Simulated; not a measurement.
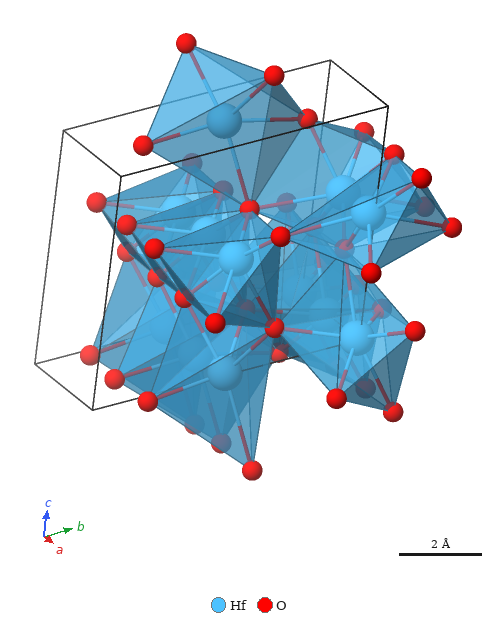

**Figure 1.** The structure as given in the input (polyhedral view of the cell of the calculation, set on other vectors, seen slightly off an axis; polyhedra are completed across the faces of the cell). An atom can appear more than once, as a periodic image.

# Density-of-states calculation of Hf8O13

Hf8O13 (21 atoms in the cell), computed with DFT PBE, scalar-relativistic, plane waves, PAW, no spin polarisation.

The structure was built on a prototype by a generator; it need not be a known phase. It belongs to a series of runs on one base structure; here: 3 of 16 O atoms taken out at random, relaxed.

What the program printed
```
scf.n_extra_bands = 10 over 143 filled bands (N_el = 286.0): the run solves 153 bands
Engine: dft, aarch64-unknown-linux-gnu
Pseudopotentials: kind: paw
Pseudopotential: Hf, paw, valence charge 26, recommended cutoff 420 eV (normal), Hf.paw
Pseudopotential: O, paw, valence charge 6, recommended cutoff 420 eV (normal), O.paw
Functional definition: PBE
  parameter kappa = 0.804
  parameter beta = 0.06672455060314922
  exchange = pbe_x(kappa = kappa, mu = beta*pi^2/3)
  correlation = pbe_c(beta = beta)
Crystal: 21 atoms, lattice volume = 264.725 Å³
Basis set: ecut = 420 eV, 5165 PW (Γ), exchange–correlation on 100×100×100 points (8 copies of the dense FFT grid, shifted against one another)
Bands: 153, of which v1, the nominal top of the filled ones, is band 143 counted from 1 (142 counted from 0)
Symmetry: 1 space group operations
Space group: P1 (ITA 1), of the structure as read, at distance tolerance 6.4e-5 Å
k-points: 112 of 216 (time reversal used)
Non-local potential: Hf, projectors of the file, l = 0: 3, l = 1: 2, l = 2: 2, l = 3: 3
Non-local potential: O, projectors of the file, l = 0: 2, l = 1: 2, l = 2: 1
PAW form: soft (Blöchl's): semilocal exchange-correlation on the pseudo side does not see the compensation charge
PAW one-centre angular grid: Hf, 590 points (default); XC on 64 Gauss nodes
PAW one-centre angular grid: O, 110 points (default); XC on 64 Gauss nodes
Initial density: superposition of atomic densities (neutral atoms: chi_scale 0, normalization atom), corrected by the library's trained network
Initial wavefunctions: pseudopotential atomic-orbital guess
Functional: x = pbe(κ = 0.804, μ = 0.2195149727645171), c = pbe(β = 0.06672455060314922)
SCF iter   1: F=—  HF=-133179.863500 eV  |F-HF|=—  |Δ(HF+E_count)|=         —  Δρ=8.68e-3  dr2=3.64e-1  ethr=1.77e-3  ⟨swp⟩=4.4  Hψ=54248  notcnv=0  defer=23
preconditioner: auto → Resta (q_TF=auto, 2.764 Å⁻¹)  ε∞=6.1  [insulator: Δε(μ)=0.408 eV  Ē_g=16.584 eV  σ=0.020 eV  W_gap=1.00  n_scr=98 (ndim 8)  ℏωp=37.5 eV  f_vac=0.034  D(μ)=0.00/eV (n_scr^D=0)  ε∞_Penn≈6.1]
SCF iter   2: F=—  HF=-133179.806237 eV  |F-HF|=—  |Δ(HF+E_count)|=   5.73e-2  Δρ=4.45e-3  dr2=8.09e-2  ethr=1.27e-4  ⟨swp⟩=2.0  Hψ=24120  notcnv=0  defer=521
SCF iter   3: F=—  HF=-133179.794424 eV  |F-HF|=—  |Δ(HF+E_count)|=   1.18e-2  Δρ=2.00e-3  dr2=1.48e-2  ethr=2.83e-5  ⟨swp⟩=2.2  Hψ=30006  notcnv=0  defer=521
SCF iter   4: F=—  HF=-133179.790785 eV  |F-HF|=—  |Δ(HF+E_count)|=   3.64e-3  Δρ=7.33e-4  dr2=2.23e-3  ethr=5.16e-6  ⟨swp⟩=2.0  Hψ=32558  notcnv=0  defer=521
SCF iter   5: F=—  HF=-133179.790421 eV  |F-HF|=—  |Δ(HF+E_count)|=   3.64e-4  Δρ=3.28e-4  dr2=2.82e-4  ethr=7.80e-7  ⟨swp⟩=2.0  Hψ=31959  notcnv=0  defer=521
SCF iter   6: F=—  HF=-133179.790400 eV  |F-HF|=—  |Δ(HF+E_count)|=   2.14e-5  Δρ=1.28e-4  dr2=3.99e-5  ethr=9.85e-8  ⟨swp⟩=2.0  Hψ=29159  notcnv=0  defer=521
SCF iter   7: F=—  HF=-133179.790138 eV  |F-HF|=—  |Δ(HF+E_count)|=   2.61e-4  Δρ=5.57e-5  dr2=8.98e-6  ethr=1.40e-8  ⟨swp⟩=2.0  Hψ=32818  notcnv=0  defer=521
SCF iter   8: F=—  HF=-133179.790138 eV  |F-HF|=—  |Δ(HF+E_count)|=   2.19e-7  Δρ=1.94e-5  dr2=1.18e-6  ethr=3.14e-9  ⟨swp⟩=2.0  Hψ=32520  notcnv=0  defer=521
SCF iter   9: F=—  HF=-133179.790138 eV  |F-HF|=—  |Δ(HF+E_count)|=   2.68e-7  Δρ=9.55e-6  dr2=3.27e-7  ethr=4.11e-10  ⟨swp⟩=2.0  Hψ=32520  notcnv=0  defer=521
SCF iter  10: F=—  HF=-133179.790139 eV  |F-HF|=—  |Δ(HF+E_count)|=   1.60e-7  Δρ=7.23e-6  dr2=1.44e-7  ethr=3.50e-11  ⟨swp⟩=10.0  Hψ=78895  notcnv=0
SCF iter  11: F=-133179.790139 eV  HF=-133179.790139 eV  |F-HF|=2.62e-9  |Δ(HF+E_count)|=   4.10e-9  Δρ=1.83e-6  dr2=1.11e-8  ethr=3.50e-11  ⟨swp⟩=5.0  Hψ=66170  notcnv=0
SCF 1 converged in 11 iterations: F = -133179.790139 eV  dr2 = 1.11e-8
  greatest PAW one-centre occupation: 0.999 electrons in one spin orbital (limit 2), on the Hf atom at site 5 (counted from 0), in its partial waves of l = 0
```

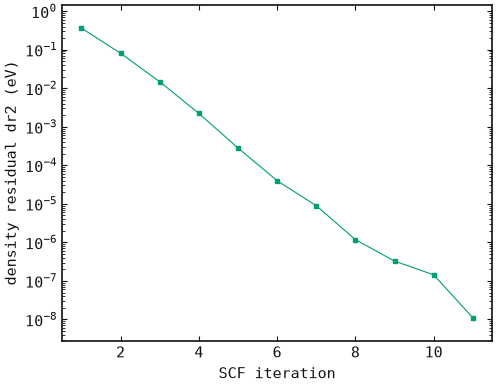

**Figure 2.** Convergence of the self-consistent field: density residual dr2 against the SCF iteration. The residual falls at every step.

```
SCF converged after 11 iterations
Free energy (F): -133179.790139 eV
Harris-Foulkes:  -133179.790139 eV  (|F-HF|=2.62e-9)
Internal energy: -133179.790139 eV  (E = F + TS)
E sigma→0 (E₀):  -133179.790139 eV
Fermi energy:    17.685242 eV
--- Per-component energies (eV) ---
  E_band       = -53.950337
  E_kinetic    = 5645.325998
  E_local      = -47605.220667  (includes V_loc(G=0)·N_el)
  E_nonlocal   = -9324.212475
  E_hartree    = 21818.967025
  E_xc         = -3355.599717
  E_vxc        = -3349.058103  (∫ρ·V_xc dr)
  E_paw        = -57469.374627  (= ΣΔE_a)
  E_vpaw       = 10941.253926  (= ΣTr[D̂ρ^β])
  E_aug_tail   = 0.032223  (compensation charges beyond the density's cutoff)
  E_ewald      = -42889.707898
  E_smearing   = -0.000000  (= −TS)
  E_closure    = 0.000000  (closes the sum)
  Σ components = -133179.790139   (vs F -133179.790139, Δ=0.00e0)
--- Forces (eV/Å), atoms counted from 1 ---
  atom   1  Hf    -0.00198436    -0.03589377    -0.02674482
  atom   2  Hf    -0.04692594     0.02284558    -0.05374823
  atom   3  Hf     0.00833209     0.00813220     0.05822114
  atom   4  Hf    -0.00853415     0.02158235     0.03077549
  atom   5  Hf     0.01045133    -0.02208254    -0.02781124
  atom   6  Hf     0.00630929    -0.01500078    -0.01276924
  atom   7  Hf     0.02787554    -0.03026165    -0.01151373
  atom   8  Hf    -0.01498230     0.01894173     0.00473610
  atom   9  O     -0.00397566     0.00466235     0.02092206
  atom  10  O      0.00563647     0.00594514    -0.01335520
  atom  11  O      0.00506961     0.01952636    -0.00736542
  atom  12  O      0.01187437    -0.02568362    -0.02888623
  atom  13  O     -0.01414626     0.00266255     0.00150684
  atom  14  O     -0.01873078    -0.00018714     0.01983627
  atom  15  O     -0.00952875    -0.02423267    -0.05426616
  atom  16  O      0.03994870    -0.03081444    -0.00330043
  atom  17  O      0.01790022     0.02796622     0.01805413
  atom  18  O     -0.02874569     0.01248912    -0.00387660
  atom  19  O     -0.00232015     0.01883373     0.00787906
  atom  20  O      0.00116538     0.02372883     0.04273772
  atom  21  O      0.01528683    -0.00315931     0.03897858
  max |Σ_I F_I| component: 2.42e-5 eV/Å
--- Stress (GPa, compression-positive) ---
        0.301298      -0.045400      -0.003162
       -0.045400      -0.023982       0.190433
       -0.003162       0.190433      -0.031547
  P = ⅓ Tr σ = 0.0819 GPa (0.819 kbar)
--- Band table (eV; the first three rows and the last of 112) ---
  k-point 0: bands = ["-46.5511", "-46.1683", "-46.0998", "-46.0601", "-45.9595", "-45.9339", "-45.7861", "-45.4444", "-15.4165", "-15.4008", "-15.3649", "-15.1636", "-15.0500", "-15.0104", "-14.9930", "-14.9537", "-14.8543", "-14.8235", "-14.8207", "-14.7716", "-14.7572", "-14.7087", "-14.7032", "-14.6772", "-14.5944", "-14.5920", "-14.5585", "-14.5069", "-14.2775", "-14.2080", "-14.1538", "-13.9899", "-3.8344", "-3.0455", "-2.9604", "-2.8408", "-2.6214", "-2.4307", "-2.2523", "-2.1259", "-2.1029", "-2.0333", "-1.9915", "-1.9546", "-1.6559", "3.5627", "3.5657", "3.5678", "3.5822", "3.5964", "3.5984", "3.6018", "3.9390", "3.9414", "3.9440", "3.9511", "3.9625", "3.9800", "3.9837", "3.9983", "4.0014", "4.0167", "4.0185", "4.0251", "4.0314", "4.0415", "4.0453", "4.0470", "4.0582", "4.0632", "4.0696", "4.0800", "4.0950", "4.1458", "4.1510", "4.1565", "4.1694", "4.1710", "4.1794", "4.1868", "4.1910", "4.2025", "4.2046", "4.2069", "4.2083", "4.2247", "4.2332", "4.2732", "4.2844", "4.2888", "4.3012", "4.3211", "4.3537", "4.3574", "4.6199", "4.6210", "4.6287", "4.6331", "4.6428", "4.6601", "4.6624", "8.6948", "8.9447", "8.9679", "9.5802", "9.7247", "9.9417", "9.9722", "10.2383", "10.4223", "10.5300", "10.7001", "10.7075", "10.7579", "10.9333", "11.1261", "11.1391", "11.1479", "11.1968", "11.2940", "11.3881", "11.4904", "11.5187", "11.6874", "11.7682", "12.0028", "12.2790", "12.3956", "12.4817", "12.5216", "12.6220", "12.6621", "12.7003", "12.8300", "13.0839", "13.2605", "13.3725", "13.4902", "13.5973", "13.6846", "16.1251", "16.8628", "17.4508", "18.1154", "18.4317", "18.7872", "18.8909", "19.0665", "19.1430", "19.2333", "19.5442", "19.6067", "19.7133"]
  k-point 1: bands = ["-46.5511", "-46.1683", "-46.0998", "-46.0601", "-45.9595", "-45.9339", "-45.7861", "-45.4444", "-15.4103", "-15.3960", "-15.3521", "-15.1531", "-15.0493", "-15.0043", "-14.9872", "-14.9490", "-14.8511", "-14.8281", "-14.8267", "-14.7744", "-14.7599", "-14.7144", "-14.7041", "-14.6860", "-14.6064", "-14.5936", "-14.5606", "-14.5099", "-14.2801", "-14.2167", "-14.1570", "-13.9908", "-3.7550", "-3.0048", "-2.9241", "-2.8349", "-2.6106", "-2.4151", "-2.2753", "-2.1818", "-2.1365", "-2.0518", "-2.0087", "-1.9736", "-1.6786", "3.5627", "3.5656", "3.5679", "3.5820", "3.5965", "3.5983", "3.6017", "3.9390", "3.9412", "3.9437", "3.9511", "3.9628", "3.9803", "3.9837", "3.9984", "4.0016", "4.0168", "4.0182", "4.0252", "4.0317", "4.0416", "4.0445", "4.0462", "4.0583", "4.0633", "4.0694", "4.0795", "4.0946", "4.1455", "4.1509", "4.1564", "4.1693", "4.1709", "4.1791", "4.1867", "4.1907", "4.2022", "4.2039", "4.2073", "4.2092", "4.2248", "4.2338", "4.2728", "4.2842", "4.2887", "4.3008", "4.3199", "4.3534", "4.3570", "4.6198", "4.6209", "4.6287", "4.6329", "4.6430", "4.6601", "4.6626", "8.7780", "9.0005", "9.0663", "9.5797", "9.7977", "9.9395", "10.0114", "10.2621", "10.3937", "10.4270", "10.5541", "10.7577", "10.8028", "10.8475", "11.0056", "11.0295", "11.0882", "11.1494", "11.2306", "11.4476", "11.5067", "11.5600", "11.6950", "11.7400", "12.0009", "12.2850", "12.3279", "12.4509", "12.5010", "12.6607", "12.6884", "12.7881", "12.9133", "13.1079", "13.2507", "13.3421", "13.3985", "13.5631", "13.6605", "16.2603", "16.8432", "17.4595", "18.1291", "18.4339", "18.8472", "18.9398", "19.0932", "19.2338", "19.2904", "19.4921", "19.6190", "19.7136"]
  k-point 2: bands = ["-46.5511", "-46.1683", "-46.0998", "-46.0602", "-45.9595", "-45.9339", "-45.7861", "-45.4444", "-15.3988", "-15.3859", "-15.3204", "-15.1404", "-15.0426", "-14.9913", "-14.9704", "-14.9348", "-14.8600", "-14.8442", "-14.8345", "-14.7691", "-14.7642", "-14.7246", "-14.7125", "-14.6991", "-14.6438", "-14.5921", "-14.5634", "-14.5151", "-14.2853", "-14.2350", "-14.1629", "-13.9925", "-3.5456", "-3.0008", "-2.8352", "-2.7860", "-2.5599", "-2.4106", "-2.3603", "-2.2841", "-2.1950", "-2.0902", "-2.0554", "-2.0015", "-1.7285", "3.5628", "3.5654", "3.5679", "3.5817", "3.5966", "3.5981", "3.6015", "3.9390", "3.9408", "3.9431", "3.9512", "3.9633", "3.9810", "3.9835", "3.9987", "4.0018", "4.0163", "4.0184", "4.0251", "4.0331", "4.0408", "4.0435", "4.0444", "4.0582", "4.0637", "4.0690", "4.0795", "4.0929", "4.1450", "4.1508", "4.1563", "4.1691", "4.1708", "4.1786", "4.1866", "4.1901", "4.2017", "4.2036", "4.2076", "4.2102", "4.2252", "4.2350", "4.2740", "4.2824", "4.2885", "4.2999", "4.3174", "4.3530", "4.3563", "4.6198", "4.6207", "4.6288", "4.6326", "4.6434", "4.6599", "4.6631", "8.9802", "9.1742", "9.3516", "9.5690", "9.8142", "9.9243", "10.0690", "10.2446", "10.3178", "10.3844", "10.4087", "10.5960", "10.7259", "10.7693", "10.8578", "10.9201", "10.9778", "11.0587", "11.1425", "11.4509", "11.4766", "11.5573", "11.6489", "11.7418", "12.1314", "12.2413", "12.3812", "12.4338", "12.5499", "12.6686", "12.7581", "12.7809", "12.9904", "13.0561", "13.1989", "13.2821", "13.3414", "13.5074", "13.6692", "16.4715", "16.8183", "17.4906", "18.1116", "18.4759", "18.9496", "19.0298", "19.2069", "19.3543", "19.4608", "19.4864", "19.6549", "19.7374"]
  k-point 111: bands = ["-46.5511", "-46.1683", "-46.0998", "-46.0601", "-45.9596", "-45.9339", "-45.7861", "-45.4444", "-15.3880", "-15.3792", "-15.3357", "-15.1443", "-15.0383", "-15.0160", "-14.9574", "-14.9067", "-14.8395", "-14.8190", "-14.8118", "-14.7891", "-14.7557", "-14.7518", "-14.7501", "-14.7137", "-14.6081", "-14.6013", "-14.5862", "-14.5291", "-14.2828", "-14.2145", "-14.1760", "-13.9914", "-3.4058", "-3.2814", "-2.6814", "-2.6434", "-2.5207", "-2.4653", "-2.4232", "-2.3026", "-2.2163", "-2.1201", "-2.0850", "-2.0001", "-1.7111", "3.5621", "3.5647", "3.5678", "3.5823", "3.5966", "3.5972", "3.6026", "3.9392", "3.9416", "3.9447", "3.9510", "3.9625", "3.9802", "3.9834", "3.9978", "4.0018", "4.0167", "4.0189", "4.0256", "4.0327", "4.0411", "4.0449", "4.0472", "4.0579", "4.0635", "4.0693", "4.0806", "4.0961", "4.1446", "4.1496", "4.1551", "4.1680", "4.1705", "4.1781", "4.1866", "4.1910", "4.1991", "4.2032", "4.2073", "4.2075", "4.2253", "4.2310", "4.2711", "4.2813", "4.2882", "4.3005", "4.3199", "4.3533", "4.3572", "4.6194", "4.6200", "4.6280", "4.6328", "4.6428", "4.6600", "4.6628", "9.2102", "9.3513", "9.3909", "9.5056", "9.7381", "9.7858", "9.9284", "10.0692", "10.1402", "10.4266", "10.5028", "10.5486", "10.6228", "10.8339", "10.9361", "11.0872", "11.1395", "11.1618", "11.2909", "11.3332", "11.5919", "11.6274", "11.6548", "11.7411", "12.0781", "12.1915", "12.2421", "12.2935", "12.4074", "12.6392", "12.7436", "12.8088", "13.0370", "13.0946", "13.2247", "13.2852", "13.3590", "13.4754", "13.6055", "16.5054", "16.7898", "17.1298", "18.2438", "18.6178", "18.8702", "19.1045", "19.1268", "19.2425", "19.3503", "19.5398", "19.5754", "19.6623"]
--- Löwdin populations: 21 sites ---
  site symbol       q [e]
     0     Hf     24.6961
     1     Hf     25.0433
     2     Hf     25.1174
     3     Hf     24.8199
     4     Hf     24.6985
     5     Hf     24.5704
     6     Hf     24.8531
     7     Hf     24.8195
     8      O      6.6962
     9      O      6.6908
    10      O      6.6831
    11      O      6.6480
    12      O      6.6914
    13      O      6.6418
    14      O      6.6384
    15      O      6.6178
    16      O      6.6509
    17      O      6.6427
    18      O      6.6448
    19      O      6.6425
    20      O      6.6485
  spilling = 0.002953 (of n_electrons = 286.000000)
```

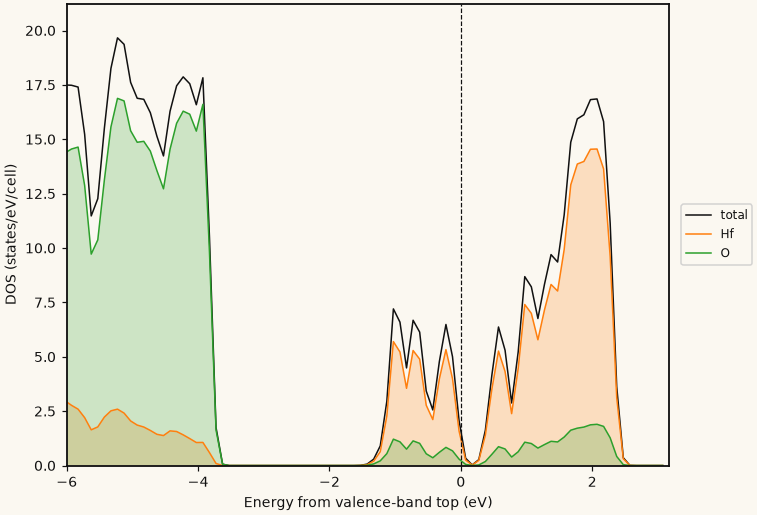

**Figure 3.** Density of states (projected on Löwdin-orthogonalised atomic shells), with energies from the valence-band top. There is a gap of 0.35 eV on the k-point mesh.

This output came from the following input.

Input file
```yaml
crystal:
  lattice:
    - [-5.214942, 5.071728, 0.149739]
    - [-5.202143, 0.162538, 5.055867]
    - [-0.027832, 5.193635, 5.190573]
  atoms:
    - { symbol: Hf, position: [0.0039016637, 0.0094021352, 0.4827767636] }
    - { symbol: Hf, position: [0.5210091104, 0.9931019129, 0.4898194085] }
    - { symbol: Hf, position: [0.9990791446, 0.4961072255, 0.4951391333] }
    - { symbol: Hf, position: [0.0014114972, 0.9983019148, 0.9883086389] }
    - { symbol: Hf, position: [0.5060490344, 0.4999788558, 0.48584257] }
    - { symbol: Hf, position: [0.4884444345, 0.9891242967, 0.9916482371] }
    - { symbol: Hf, position: [0.9873987463, 0.48858348, 0.9774249168] }
    - { symbol: Hf, position: [0.5019274459, 0.5042324734, 0.9816371422] }
    - { symbol: O, position: [0.4024656099, 0.911358237, 0.3354601253] }
    - { symbol: O, position: [0.9028338966, 0.406651891, 0.3275104658] }
    - { symbol: O, position: [0.8414248926, 0.8451580862, 0.9373536246] }
    - { symbol: O, position: [0.3902227602, 0.8939612594, 0.843059895] }
    - { symbol: O, position: [0.350294988, 0.3455931259, 0.9274588969] }
    - { symbol: O, position: [0.5940199169, 0.5916784847, 0.1455076616] }
    - { symbol: O, position: [0.1590930251, 0.652418114, 0.17140424] }
    - { symbol: O, position: [0.6617288642, 0.1647637739, 0.1540726371] }
    - { symbol: O, position: [0.6085173192, 0.5894308382, 0.6399248485] }
    - { symbol: O, position: [0.0912428123, 0.1004683571, 0.1411267965] }
    - { symbol: O, position: [0.14957328, 0.6521471798, 0.6098544384] }
    - { symbol: O, position: [0.6482261579, 0.1427408151, 0.5998611422] }
    - { symbol: O, position: [0.0571545116, 0.1229076653, 0.6525874074] }
basis:
  ecutwfc: 420
kpoints:
  mp_grid: { grid: [6, 6, 6] }
hamiltonian:
  xc: pbe
scf:
  occupations: { method: gaussian, width: 0.02 }
  n_extra_bands: 10
output:
  forces: true
  stress: true
  eigenvalues: true
  populations: true
  dos:
    method: { smearing: { sigma: 0.1, scheme: gaussian } }
    projected: true
    de: 0.02
```

Command:
```bash
dft run input.yaml --threads 4 --pin off --max-ram 9216MiB --backend cpu --events-out ev --progress --plain --runs-dir out
```

Results in brief

```json
{"quantity": "outcome", "value": "converged"}
{"quantity": "space group (tolerance 0.01 Å)", "value": "P1 (1)"}
{"quantity": "electrons treated", "value": "286"}
{"quantity": "free energy", "value": "−133179.7901 eV"}
{"quantity": "Fermi energy", "value": "17.685 eV"}
{"quantity": "gap on the k-point mesh", "value": "0.35 eV"}
{"quantity": "pressure", "value": "0.08 GPa"}
{"quantity": "largest force (length of the vector)", "value": "0.075 eV/Å"}
{"quantity": "hardware", "value": "4 threads of Arm Neoverse V2, 24 GiB of memory available, shared host"}
{"quantity": "wall time", "value": "4.2 min (CPU time 17 min)"}
{"quantity": "peak memory", "value": "3.3 GiB"}
```

Spin–orbit coupling is left out, which matters for Hf.
